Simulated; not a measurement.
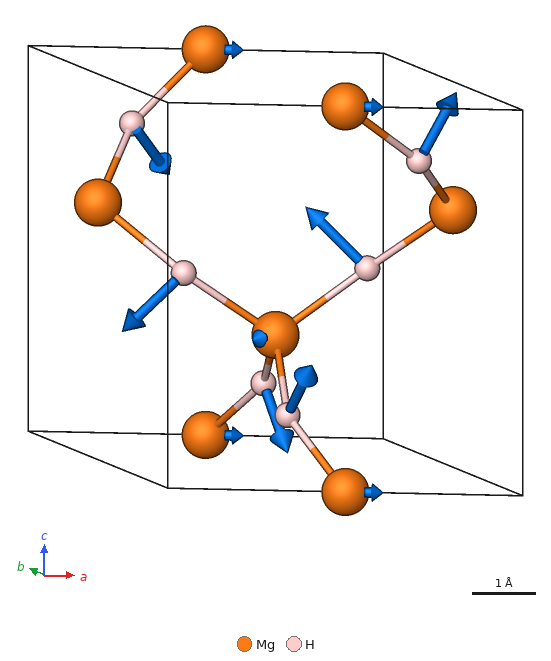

The lowest optical mode of crystalline MgH2 (a generated structure), space group P6₂22 (No. 180), at the zone centre. The blue arrows give the relative displacements of the atoms. A ball-and-stick model of the cell of the calculation, seen slightly off an axis.

Theory: DFT PBE, scalar-relativistic, plane waves, PAW.

Input file:
```yaml
crystal:
  lattice:
    - [5.7251473375, 0.0, 0.0]
    - [-2.8625736687, 4.9581230347, 0.0]
    - [0.0, 0.0, 6.2661331033]
  atoms:
    - { symbol: Mg, position: [0.0, 0.5, 0.6666666667] }
    - { symbol: Mg, position: [0.5, 0.5, 0.3333333333] }
    - { symbol: Mg, position: [0.5, 0.0, 0.0] }
    - { symbol: H, position: [0.7901016286, 0.5802032573, 0.5] }
    - { symbol: H, position: [0.2098983714, 0.4197967427, 0.5] }
    - { symbol: H, position: [0.7901016286, 0.2098983714, 0.8333333333] }
    - { symbol: H, position: [0.2098983714, 0.7901016286, 0.8333333333] }
    - { symbol: H, position: [0.4197967427, 0.2098983714, 0.1666666667] }
    - { symbol: H, position: [0.5802032573, 0.7901016286, 0.1666666667] }
basis:
  ecutwfc: 420
kpoints:
  mp_grid: { grid: [6, 6, 4] }
hamiltonian:
  xc: pbe
scf:
  occupations: { method: fixed }
output:
  eigenvalues: true
phonons:
  method: dfpt
  dielectric: true
  rigid_motions: translations
  eigenvectors: true
  qmesh: [2, 2, 1]
  temperatures: { t_max: 1000, t_step: 100 }
  qpath:
    path:
      - [[0.0, 0.0, 0.0], [0.5, 0.0, 0.0], [0.33333333, 0.33333333, 0.0], [0.0, 0.0, 0.0], [0.0, 0.0, 0.5], [0.5, 0.0, 0.5], [0.33333333, 0.33333333, 0.5], [0.0, 0.0, 0.5]]
      - [[0.5, 0.0, 0.5], [0.5, 0.0, 0.0]]
      - [[0.33333333, 0.33333333, 0.5], [0.33333333, 0.33333333, 0.0]]
    npoints: 8
```

Command:
```bash
dft run input.yaml --threads 1 --pin off --max-ram 2560MiB --backend cpu --events-out ev --progress --plain --runs-dir out
```

Frequencies are those without the non-analytic (LO–TO) term.

Is this crystal at a minimum with respect to the drawn distortion?

No. This is the B₁ mode at 99i cm⁻¹, the lowest optical level, silent by symmetry (neither infrared- nor Raman-active). Atoms of one kind move against one another, with no net shift of any sublattice; the H–Mg bond lengths don't change to first order, so for these it is a bending, tilting or sliding motion; the kinetic energy is shared as H 56 %, Mg 44 %. The frequency is imaginary, so the structure is unstable against this distortion. Freezing in the drawn pattern lowers the space group from P6₂22 to P3₂21 (No. 154).

Run time: the PBE phonon run behind this needed 7.2 min of wall time on one thread of Arm Neoverse V2, with a peak memory of 1.3 GiB. The host was shared, so the time is rough. The program was a development build.
